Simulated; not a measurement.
## Single-point calculation of FeO (part 1 of 2)

The run: single-point calculation of FeO (F-43m, 2 atoms in the cell). Method and program: DFT PBE+U, scalar-relativistic, plane waves, PAW, Ueff = 4 eV on Fe atom 1 d, spin-polarised.

The structure was built on a prototype by a generator; it need not be a known phase. It belongs to a series of runs on one base structure; here: random orbitals: random, high filling. Figures and captions count atoms from 1; the log counts them from 0 in places.

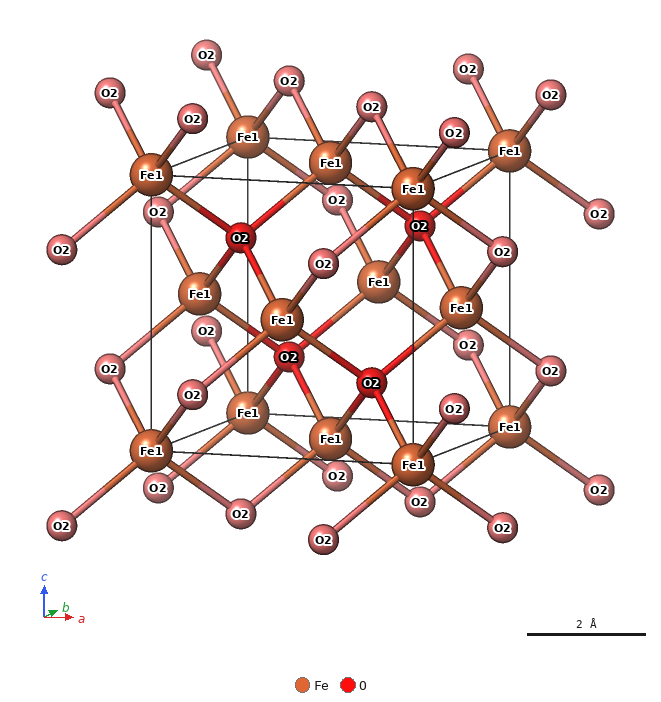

Fig. 1: The input geometry (ball-and-stick view of the cell 4 times as large as that of the calculation, set on its symmetry axes, seen slightly off an axis; neighbours outside the cell are drawn fainter; atoms are numbered from 1 in the order of the input). An atom can appear more than once, as a periodic image. Near neighbours in the periodic cell (some may lie outside the picture): Fe has 4 O at 2.06 Å; O has 4 Fe at 2.06 Å.

### Input file
```yaml
crystal:
  lattice:
    - [0.0, 2.38188308, 2.38188308]
    - [2.38188308, 0.0, 2.38188308]
    - [2.38188308, 2.38188308, 0.0]
  atoms:
    - { symbol: Fe, position: [0.0, 0.0, 0.0], spin: 4.0 }
    - { symbol: O, position: [0.25, 0.25, 0.25] }
basis:
  ecutwfc: 420
  ecutrho_ratio: 4
kpoints:
  mp_grid: { grid: [7, 7, 7] }
hamiltonian:
  xc: pbe
  hubbard:
    sites:
      - { site: 0, l: d, u_eff: 4.0, starting_ns: [{ spin: up, occupation_matrix: s0up }, { spin: down, occupation_matrix: s0down }] }
    occupation_matrices:
      s0up:
        matrix:
          - [0.97, 0.0, 0.0, 0.0, 0.0]
          - [0.0, 0.97, 0.0, 0.0, 0.0]
          - [0.0, 0.0, 0.97, 0.0, 0.0]
          - [0.0, 0.0, 0.0, 0.97, 0.0]
          - [0.0, 0.0, 0.0, 0.0, 0.97]
      s0down:
        matrix:
          - [0.08439, 0.11393, -0.02724, 0.12879, -0.16346]
          - [0.11393, 0.22156, -0.0482, 0.22786, -0.2892]
          - [-0.02724, -0.0482, 0.03153, -0.05449, 0.06916]
          - [0.12879, 0.22786, -0.05449, 0.27758, -0.32692]
          - [-0.16346, -0.2892, 0.06916, -0.32692, 0.43494]
    ns_hold: { iters: 12 }
scf:
  occupations: { method: gaussian, width: 0.05 }
  lower_state_search: "off"
  max_iter: 150
output:
  forces: true
  stress: true
  eigenvalues: true
  populations: true
  hubbard: { sites: [{ site: 0, l: d }] }
  write_density: true
  write_potential: true
  elf: true
  volumetric_format: npy
magnetization:
  spin_polarized: true
```

Run on 2 threads of Arm Neoverse N1, 16 GiB of memory available, shared host.

Run as:
```bash
dft run input.yaml --threads 2 --pin off --max-ram 3072MiB --backend cpu --events-out ev --progress --plain --runs-dir out
```

### Output
```
Warning: crystal.symmetry: narrowed to the stabiliser of the occupation matrices — unitary ops 24 → 1; lowered by the specified shell (site 0, l: d); largest admitted image defect 4.4e-16, smallest excluded 3.4e-1 — at a splitting's scale: the group the occupation matrices' own texture admits
Fe: projections on atomic orbitals take those of the free atom [Ne] 3s2 3p6 3d6 4s2, of charge +0.00 (hamiltonian.pseudopotentials.projection_atoms); the dataset's partial waves leave at most 1.1e-6 of an orbital's norm unspanned inside its sphere
O: projections on atomic orbitals take those of the free atom [He] 2s2 2p4, of charge +0.00 (hamiltonian.pseudopotentials.projection_atoms); the dataset's partial waves leave at most 1.9e-8 of an orbital's norm unspanned inside its sphere
Engine: dft, aarch64-unknown-linux-gnu
Pseudopotentials: kind: paw
Pseudopotential: Fe, paw, valence charge 16, recommended cutoff 420 eV (normal), Fe.paw
Pseudopotential: O, paw, valence charge 6, recommended cutoff 420 eV (normal), O.paw
Functional definition: PBE
  parameter kappa = 0.804
  parameter beta = 0.06672455060314922
  exchange = pbe_x(kappa = kappa, mu = beta*pi^2/3)
  correlation = pbe_c(beta = beta)
Crystal: 2 atoms, lattice volume = 27.027 Å³
Basis set: ecut = 420 eV, 531 PW (Γ), exchange–correlation on 48×48×48 points (8 copies of the dense FFT grid, shifted against one another)
Bands: 17, of which v1, the nominal top of the filled ones, is band 11 counted from 1 (10 counted from 0)
Symmetry: 1 space group operations
k-points: 172 of 343 (time reversal used)
Non-local potential: Fe, projectors of the file, l = 0: 3, l = 1: 2, l = 2: 3, l = 3: 1
Non-local potential: O, projectors of the file, l = 0: 2, l = 1: 2, l = 2: 1
PAW form: soft (Blöchl's): semilocal exchange-correlation on the pseudo side does not see the compensation charge
PAW one-centre angular grid: Fe, 590 points (default); XC on 64 Gauss nodes
PAW one-centre angular grid: O, 110 points (default); XC on 64 Gauss nodes
Initial density: superposition of atomic densities (chi_scale 0.1, normalization cell, long waves kept (reshape's long-wave potential 0.00 eV rms))
Starting moments: Σ|m| = 4 μB on 1 of 2 sites
Initial wavefunctions: pseudopotential atomic-orbital guess
Functional: x = pbe(κ = 0.804, μ = 0.2195149727645171), c = pbe(β = 0.06672455060314922)
SCF iter   1: F=—  HF=-5046.228828 eV  |F-HF|=—  |Δ(HF+E_count)|=         —  Δρ=1.11e-1 (↑5.84e-2 ↓1.11e-1)  dr2=4.35e0  dr2_m=4.56e-1  M=4.000 μB ∫|m|=4.000 μB  β_m=0.30  ethr=3.10e-3  ⟨swp⟩=5.7  Hψ=25543  notcnv=0
preconditioner: auto → none  [insulator: Δε(μ)=0.595 eV  Ē_g=13.329 eV  σ=0.050 eV  W_gap=1.00  n_scr=8 (ndim 8)  ℏωp=26.7 eV  f_vac=0.000  D(μ)=0.00/eV (n_scr^D=0)  ε∞_Penn≈5.0]
SCF iter   2: F=—  HF=-5045.511677 eV  |F-HF|=—  |Δ(HF+E_count)|=   7.17e-1  Δρ=5.86e-2 (↑2.55e-2 ↓5.86e-2)  dr2=6.43e-1  dr2_m=2.18e-1  M=4.006 μB ∫|m|=4.006 μB  β_m=1.00  ethr=3.10e-3  ⟨swp⟩=3.0  Hψ=15185  notcnv=0  defer=537
SCF iter   3: F=—  HF=-5045.601129 eV  |F-HF|=—  |Δ(HF+E_count)|=   8.95e-2  Δρ=2.26e-2 (↑2.26e-2 ↓2.12e-2)  dr2=1.44e-1  dr2_m=2.00e-3  M=4.006 μB ∫|m|=4.006 μB  β_m=1.00  ethr=2.92e-3  ⟨swp⟩=2.5  Hψ=11685  notcnv=0  defer=520
SCF iter   4: F=—  HF=-5045.658150 eV  |F-HF|=—  |Δ(HF+E_count)|=   5.70e-2  Δρ=1.11e-2 (↑1.11e-2 ↓9.10e-3)  dr2=2.73e-2  dr2_m=5.16e-4  M=4.006 μB ∫|m|=4.006 μB  β_m=1.00  ethr=6.53e-4  ⟨swp⟩=2.4  Hψ=7587  notcnv=0  defer=520
SCF iter   5: F=—  HF=-5045.699049 eV  |F-HF|=—  |Δ(HF+E_count)|=   4.09e-2  Δρ=1.74e-3 (↑1.60e-3 ↓1.74e-3)  dr2=1.88e-3  dr2_m=3.62e-5  M=4.006 μB ∫|m|=4.006 μB  β_m=1.00  ethr=1.24e-4  ⟨swp⟩=2.6  Hψ=10315  notcnv=0  defer=520
SCF iter   6: F=—  HF=-5045.715649 eV  |F-HF|=—  |Δ(HF+E_count)|=   1.66e-2  Δρ=7.53e-4 (↑7.53e-4 ↓5.49e-4)  dr2=1.43e-4  dr2_m=1.33e-5  M=4.006 μB ∫|m|=4.006 μB  β_m=0.30  ethr=8.53e-6  ⟨swp⟩=2.3  Hψ=10778  notcnv=0  defer=509
Mixer restart at iter 6: flushing history
spin-set hold released at iteration 6 (site moments contracting): the magnetisation degrees of freedom join the quasi-Newton model from the next iteration; the mixer history was flushed
SCF iter   7: F=—  HF=-5045.723791 eV  |F-HF|=—  |Δ(HF+E_count)|=   8.14e-3  Δρ=6.63e-4 (↑6.63e-4 ↓4.13e-4)  dr2=7.40e-5  dr2_m=2.67e-5  M=4.006 μB ∫|m|=4.006 μB  β_m=0.65  ethr=6.48e-7  ⟨swp⟩=2.0  Hψ=9647  notcnv=0  defer=503
SCF iter   8: F=—  HF=-5045.732124 eV  |F-HF|=—  |Δ(HF+E_count)|=   8.33e-3  Δρ=3.62e-4 (↑1.01e-4 ↓3.62e-4)  dr2=1.77e-5  dr2_m=1.15e-5  M=4.006 μB ∫|m|=4.006 μB  β_m=0.73  ethr=3.36e-7  ⟨swp⟩=2.2  Hψ=10082  notcnv=0  defer=503
SCF iter   9: F=—  HF=-5045.732137 eV  |F-HF|=—  |Δ(HF+E_count)|=   1.22e-5  Δρ=3.24e-4 (↑3.24e-4 ↓1.39e-4)  dr2=3.66e-5  dr2_m=3.42e-6  M=4.006 μB ∫|m|=4.006 μB  β_m=0.62  ethr=8.03e-8  ⟨swp⟩=2.0  Hψ=9358  notcnv=0  defer=503
SCF iter  10: F=—  HF=-5045.732127 eV  |F-HF|=—  |Δ(HF+E_count)|=   9.27e-6  Δρ=1.05e-4 (↑6.19e-5 ↓1.05e-4)  dr2=4.84e-6  dr2_m=5.49e-7  M=4.006 μB ∫|m|=4.006 μB  β_m=0.55  ethr=8.03e-8  ⟨swp⟩=2.0  Hψ=8970  notcnv=0  defer=503
SCF iter  11: F=—  HF=-5045.732127 eV  |F-HF|=—  |Δ(HF+E_count)|=   6.58e-7  Δρ=3.37e-5 (↑2.75e-5 ↓3.37e-5)  dr2=6.60e-7  dr2_m=4.24e-8  M=4.006 μB ∫|m|=4.006 μB  β_m=0.47  ethr=2.20e-8  ⟨swp⟩=2.0  Hψ=7728  notcnv=0  defer=503
SCF iter  12: F=—  HF=-5045.732127 eV  |F-HF|=—  |Δ(HF+E_count)|=   1.21e-7  Δρ=8.14e-6 (↑5.34e-6 ↓8.14e-6)  dr2=1.90e-8  dr2_m=5.70e-9  M=4.006 μB ∫|m|=4.006 μB  β_m=0.73  ethr=3.00e-9  ⟨swp⟩=2.3  Hψ=7362  notcnv=0  defer=503
SCF iter  13: F=—  HF=-5045.732127 eV  |F-HF|=—  |Δ(HF+E_count)|=   7.22e-9  Δρ=1.33e-6 (↑7.25e-7 ↓1.33e-6)  dr2=1.60e-10  dr2_m=2.28e-10  M=4.006 μB ∫|m|=4.006 μB  β_m=0.73  ethr=8.62e-11  ⟨swp⟩=7.6  Hψ=32424  notcnv=0
Mixer restart at iter 13: flushing history
SCF iter  14: F=—  HF=-5045.732129 eV  |F-HF|=—  |Δ(HF+E_count)|=         —  Δρ=6.22e-6 (↑4.33e-6 ↓6.22e-6)  dr2=2.25e-8  dr2_m=9.83e-10  M=4.006 μB ∫|m|=4.006 μB  β_m=0.73  ethr=1.00e-12  ⟨swp⟩=3.2  Hψ=10252  notcnv=0
SCF iter  15: F=—  HF=-5045.767455 eV  |F-HF|=—  |Δ(HF+E_count)|=   3.53e-2  Δρ=3.88e-3 (↑8.15e-5 ↓3.88e-3)  dr2=1.43e-3  dr2_m=9.28e-4  M=4.006 μB ∫|m|=4.006 μB  β_m=0.07  ethr=1.00e-12  ⟨swp⟩=9.9  Hψ=38924  notcnv=0
SCF iter  16: F=—  HF=-5045.768744 eV  |F-HF|=—  |Δ(HF+E_count)|=   1.29e-3  Δρ=3.83e-3 (↑1.82e-4 ↓3.83e-3)  dr2=1.10e-3  dr2_m=9.47e-4  M=4.006 μB ∫|m|=4.006 μB  β_m=0.05  ethr=1.00e-12  ⟨swp⟩=5.0  Hψ=17951  notcnv=0
SCF iter  17: F=—  HF=-5045.769901 eV  |F-HF|=—  |Δ(HF+E_count)|=   1.16e-3  Δρ=3.83e-3 (↑9.43e-5 ↓3.83e-3)  dr2=1.15e-3  dr2_m=9.37e-4  M=4.006 μB ∫|m|=4.006 μB  β_m=0.04  ethr=1.00e-12  ⟨swp⟩=4.3  Hψ=16712  notcnv=0
SCF iter  18: F=—  HF=-5045.774302 eV  |F-HF|=—  |Δ(HF+E_count)|=   4.40e-3  Δρ=3.99e-3 (↑8.29e-4 ↓3.99e-3)  dr2=9.16e-4  dr2_m=1.09e-3  M=4.006 μB ∫|m|=4.006 μB  β_m=0.12  ethr=1.00e-12  ⟨swp⟩=5.8  Hψ=20323  notcnv=0
SCF iter  19: F=—  HF=-5045.777539 eV  |F-HF|=—  |Δ(HF+E_count)|=   3.24e-3  Δρ=3.77e-3 (↑1.73e-3 ↓3.77e-3)  dr2=1.97e-3  dr2_m=1.14e-3  M=4.006 μB ∫|m|=4.006 μB  β_m=0.99  ethr=1.00e-12  ⟨swp⟩=6.1  Hψ=24060  notcnv=0
SCF iter  20: F=—  HF=-5045.795475 eV  |F-HF|=—  |Δ(HF+E_count)|=   1.79e-2  Δρ=5.20e-3 (↑2.71e-3 ↓5.20e-3)  dr2=6.78e-3  dr2_m=1.43e-3  M=4.006 μB ∫|m|=4.006 μB  β_m=0.22  ethr=1.00e-12  ⟨swp⟩=6.5  Hψ=25688  notcnv=0  defer=53
SCF iter  21: F=—  HF=-5045.800014 eV  |F-HF|=—  |Δ(HF+E_count)|=   4.54e-3  Δρ=4.03e-3 (↑2.65e-3 ↓4.03e-3)  dr2=9.83e-4  dr2_m=1.96e-3  M=4.006 μB ∫|m|=4.006 μB  β_m=0.89  ethr=1.00e-12  ⟨swp⟩=6.0  Hψ=26903  notcnv=0  defer=511
SCF iter  22: F=—  HF=-5045.830030 eV  |F-HF|=—  |Δ(HF+E_count)|=   3.00e-2  Δρ=4.21e-3 (↑6.51e-4 ↓4.21e-3)  dr2=9.05e-4  dr2_m=1.24e-3  M=4.006 μB ∫|m|=4.006 μB  β_m=0.95  ethr=1.00e-12  ⟨swp⟩=6.8  Hψ=26299  notcnv=0  defer=511
SCF iter  23: F=—  HF=-5045.838353 eV  |F-HF|=—  |Δ(HF+E_count)|=   8.32e-3  Δρ=4.05e-3 (↑5.94e-4 ↓4.05e-3)  dr2=1.08e-3  dr2_m=1.05e-3  M=4.006 μB ∫|m|=4.006 μB  β_m=0.05  ethr=1.00e-12  ⟨swp⟩=5.5  Hψ=21360  notcnv=0  defer=511
SCF iter  24: F=—  HF=-5045.849063 eV  |F-HF|=—  |Δ(HF+E_count)|=   1.07e-2  Δρ=3.02e-3 (↑7.16e-4 ↓3.02e-3)  dr2=4.31e-4  dr2_m=7.06e-4  M=4.006 μB ∫|m|=4.006 μB  β_m=0.05  ethr=1.00e-12  ⟨swp⟩=6.0  Hψ=24803  notcnv=0  defer=511
SCF iter  25: F=—  HF=-5045.861728 eV  |F-HF|=—  |Δ(HF+E_count)|=   1.27e-2  Δρ=3.03e-3 (↑6.84e-4 ↓3.03e-3)  dr2=4.32e-4  dr2_m=7.15e-4  M=4.006 μB ∫|m|=4.006 μB  β_m=0.02  ethr=1.00e-12  ⟨swp⟩=6.1  Hψ=25523  notcnv=0  defer=509
SCF iter  26: F=—  HF=-5045.876713 eV  |F-HF|=—  |Δ(HF+E_count)|=   1.50e-2  Δρ=2.74e-3 (↑9.62e-4 ↓2.74e-3)  dr2=6.16e-4  dr2_m=5.04e-4  M=4.001 μB ∫|m|=4.002 μB  β_m=0.18  ethr=1.00e-12  ⟨swp⟩=6.1  Hψ=26175  notcnv=0  defer=510
SCF iter  27: F=—  HF=-5045.730261 eV  |F-HF|=—  |Δ(HF+E_count)|=   1.46e-1  Δρ=2.65e-2 (↑7.91e-4 ↓2.65e-2)  dr2=4.45e-2  dr2_m=4.24e-2  M=4.000 μB ∫|m|=4.003 μB  β_m=0.62  ethr=1.00e-12  ⟨swp⟩=7.0  Hψ=30262  notcnv=0  defer=472  recentre
SCF iter  28: F=—  HF=-5045.860213 eV  |F-HF|=—  |Δ(HF+E_count)|=   1.30e-1  Δρ=3.85e-3 (↑1.96e-4 ↓3.85e-3)  dr2=7.93e-4  dr2_m=9.58e-4  M=4.006 μB ∫|m|=4.007 μB  β_m=0.66  ethr=1.00e-12  ⟨swp⟩=7.1  Hψ=31079  notcnv=0  defer=482
SCF iter  29: F=—  HF=-5045.889406 eV  |F-HF|=—  |Δ(HF+E_count)|=   2.92e-2  Δρ=2.65e-3 (↑7.23e-4 ↓2.65e-3)  dr2=6.18e-4  dr2_m=4.48e-4  M=4.000 μB ∫|m|=4.001 μB  β_m=0.78  ethr=1.00e-12  ⟨swp⟩=6.5  Hψ=27690  notcnv=0  defer=510
SCF iter  30: F=—  HF=-5045.903986 eV  |F-HF|=—  |Δ(HF+E_count)|=   1.46e-2  Δρ=2.79e-3 (↑5.97e-4 ↓2.79e-3)  dr2=6.68e-4  dr2_m=4.82e-4  M=4.000 μB ∫|m|=4.002 μB  β_m=0.89  ethr=1.00e-12  ⟨swp⟩=6.6  Hψ=26102  notcnv=0  defer=510
SCF iter  31: F=—  HF=-5045.906730 eV  |F-HF|=—  |Δ(HF+E_count)|=   2.74e-3  Δρ=2.36e-3 (↑2.45e-4 ↓2.36e-3)  dr2=3.03e-4  dr2_m=3.52e-4  M=4.000 μB ∫|m|=4.002 μB  β_m=0.15  ethr=1.00e-12  ⟨swp⟩=5.5  Hψ=20971  notcnv=0  defer=510
SCF iter  32: F=—  HF=-5045.912045 eV  |F-HF|=—  |Δ(HF+E_count)|=   5.31e-3  Δρ=2.21e-3 (↑1.33e-4 ↓2.21e-3)  dr2=2.66e-4  dr2_m=3.14e-4  M=4.000 μB ∫|m|=4.002 μB  β_m=0.97  ethr=1.00e-12  ⟨swp⟩=6.1  Hψ=24972  notcnv=0  defer=510
SCF iter  33: F=—  HF=-5045.918985 eV  |F-HF|=—  |Δ(HF+E_count)|=   6.94e-3  Δρ=2.37e-3 (↑3.55e-4 ↓2.37e-3)  dr2=3.82e-4  dr2_m=3.56e-4  M=4.000 μB ∫|m|=4.003 μB  β_m=0.99  ethr=1.00e-12  ⟨swp⟩=6.1  Hψ=26116  notcnv=0  defer=515
SCF iter  34: F=—  HF=-5045.910251 eV  |F-HF|=—  |Δ(HF+E_count)|=   8.73e-3  Δρ=4.11e-3 (↑1.73e-4 ↓4.11e-3)  dr2=1.03e-3  dr2_m=1.04e-3  M=4.000 μB ∫|m|=4.002 μB  β_m=0.99  ethr=1.00e-12  ⟨swp⟩=6.1  Hψ=27241  notcnv=0  defer=516  recentre
SCF iter  35: F=—  HF=-5045.922514 eV  |F-HF|=—  |Δ(HF+E_count)|=   1.23e-2  Δρ=1.01e-3 (↑1.59e-4 ↓1.01e-3)  dr2=5.44e-5  dr2_m=6.57e-5  M=4.000 μB ∫|m|=4.003 μB  β_m=0.40  ethr=1.00e-12  ⟨swp⟩=6.2  Hψ=26230  notcnv=0  defer=516
SCF iter  36: F=—  HF=-5045.925009 eV  |F-HF|=—  |Δ(HF+E_count)|=   2.50e-3  Δρ=2.16e-3 (↑9.33e-5 ↓2.16e-3)  dr2=2.96e-4  dr2_m=2.91e-4  M=4.000 μB ∫|m|=4.003 μB  β_m=0.45  ethr=1.00e-12  ⟨swp⟩=6.1  Hψ=25915  notcnv=0  defer=516  recentre
SCF iter  37: F=—  HF=-5045.924668 eV  |F-HF|=—  |Δ(HF+E_count)|=   3.41e-4  Δρ=1.93e-3 (↑1.64e-4 ↓1.93e-3)  dr2=2.24e-4  dr2_m=2.29e-4  M=4.000 μB ∫|m|=4.003 μB  β_m=0.19  ethr=1.00e-12  ⟨swp⟩=6.1  Hψ=24106  notcnv=0  defer=516
SCF iter  38: F=—  HF=-5045.927116 eV  |F-HF|=—  |Δ(HF+E_count)|=   2.45e-3  Δρ=1.02e-3 (↑1.68e-4 ↓1.02e-3)  dr2=7.14e-5  dr2_m=6.51e-5  M=4.000 μB ∫|m|=4.003 μB  β_m=1.00  ethr=1.00e-12  ⟨swp⟩=5.8  Hψ=22592  notcnv=0  defer=515
SCF iter  39: F=—  HF=-5045.926004 eV  |F-HF|=—  |Δ(HF+E_count)|=   1.11e-3  Δρ=8.99e-4 (↑1.32e-4 ↓8.99e-4)  dr2=4.77e-5  dr2_m=5.41e-5  M=4.000 μB ∫|m|=4.003 μB  β_m=1.00  ethr=1.00e-12  ⟨swp⟩=5.5  Hψ=20699  notcnv=0  defer=515
SCF iter  40: F=—  HF=-5045.928262 eV  |F-HF|=—  |Δ(HF+E_count)|=   2.26e-3  Δρ=9.02e-4 (↑3.70e-4 ↓9.02e-4)  dr2=1.59e-4  dr2_m=4.58e-5  M=4.000 μB ∫|m|=4.002 μB  β_m=1.00  ethr=1.00e-12  ⟨swp⟩=6.1  Hψ=25011  notcnv=0  defer=515
SCF iter  41: F=—  HF=-5045.929120 eV  |F-HF|=—  |Δ(HF+E_count)|=   8.59e-4  Δρ=8.49e-4 (↑1.56e-4 ↓8.49e-4)  dr2=5.82e-5  dr2_m=4.66e-5  M=4.000 μB ∫|m|=4.002 μB  β_m=1.00  ethr=1.00e-12  ⟨swp⟩=5.5  Hψ=20909  notcnv=0  defer=515
SCF iter  42: F=—  HF=-5045.929374 eV  |F-HF|=—  |Δ(HF+E_count)|=   2.53e-4  Δρ=1.72e-3 (↑6.35e-5 ↓1.72e-3)  dr2=1.92e-4  dr2_m=1.88e-4  M=4.000 μB ∫|m|=4.002 μB  β_m=1.00  ethr=1.00e-12  ⟨swp⟩=6.1  Hψ=22196  notcnv=0  defer=515  recentre
SCF iter  43: F=—  HF=-5045.929176 eV  |F-HF|=—  |Δ(HF+E_count)|=   1.98e-4  Δρ=1.79e-3 (↑1.12e-4 ↓1.79e-3)  dr2=1.70e-4  dr2_m=2.02e-4  M=4.000 μB ∫|m|=4.002 μB  β_m=1.00  ethr=1.00e-12  ⟨swp⟩=6.1  Hψ=24425  notcnv=0  defer=516
SCF iter  44: F=—  HF=-5045.930342 eV  |F-HF|=—  |Δ(HF+E_count)|=   1.17e-3  Δρ=9.29e-4 (↑1.97e-4 ↓9.29e-4)  dr2=6.43e-5  dr2_m=5.84e-5  M=4.000 μB ∫|m|=4.002 μB  β_m=0.25  ethr=1.00e-12  ⟨swp⟩=5.2  Hψ=21423  notcnv=0  defer=516
SCF iter  45: F=—  HF=-5045.929943 eV  |F-HF|=—  |Δ(HF+E_count)|=   3.99e-4  Δρ=1.18e-3 (↑6.78e-5 ↓1.18e-3)  dr2=7.14e-5  dr2_m=9.29e-5  M=4.000 μB ∫|m|=4.002 μB  β_m=1.00  ethr=1.00e-12  ⟨swp⟩=5.3  Hψ=20341  notcnv=0  defer=516
SCF iter  46: F=—  HF=-5045.930025 eV  |F-HF|=—  |Δ(HF+E_count)|=   8.28e-5  Δρ=8.96e-4 (↑6.66e-5 ↓8.96e-4)  dr2=4.44e-5  dr2_m=5.57e-5  M=4.000 μB ∫|m|=4.002 μB  β_m=0.35  ethr=1.00e-12  ⟨swp⟩=5.5  Hψ=19955  notcnv=0  defer=516
SCF iter  47: F=—  HF=-5045.928964 eV  |F-HF|=—  |Δ(HF+E_count)|=   1.06e-3  Δρ=9.11e-4 (↑6.38e-5 ↓9.11e-4)  dr2=4.76e-5  dr2_m=5.70e-5  M=4.000 μB ∫|m|=4.002 μB  β_m=1.00  ethr=1.00e-12  ⟨swp⟩=5.2  Hψ=20628  notcnv=0  defer=516
SCF iter  48: F=—  HF=-5045.929131 eV  |F-HF|=—  |Δ(HF+E_count)|=   1.67e-4  Δρ=8.77e-4 (↑5.75e-5 ↓8.77e-4)  dr2=4.62e-5  dr2_m=5.18e-5  M=4.000 μB ∫|m|=4.002 μB  β_m=1.00  ethr=1.00e-12  ⟨swp⟩=5.2  Hψ=20128  notcnv=0  defer=516
SCF iter  49: F=—  HF=-5045.927927 eV  |F-HF|=—  |Δ(HF+E_count)|=   1.20e-3  Δρ=7.45e-4 (↑8.17e-5 ↓7.45e-4)  dr2=3.49e-5  dr2_m=3.73e-5  M=4.000 μB ∫|m|=4.003 μB  β_m=0.54  ethr=1.00e-12  ⟨swp⟩=5.8  Hψ=22636  notcnv=0  defer=516
```

Time and hardware: the run behind this (2 atoms in its input) took 2.7 min (wall time) on 2 threads of Arm Neoverse N1. The machine was shared, so the time is rough. The program was a development build.
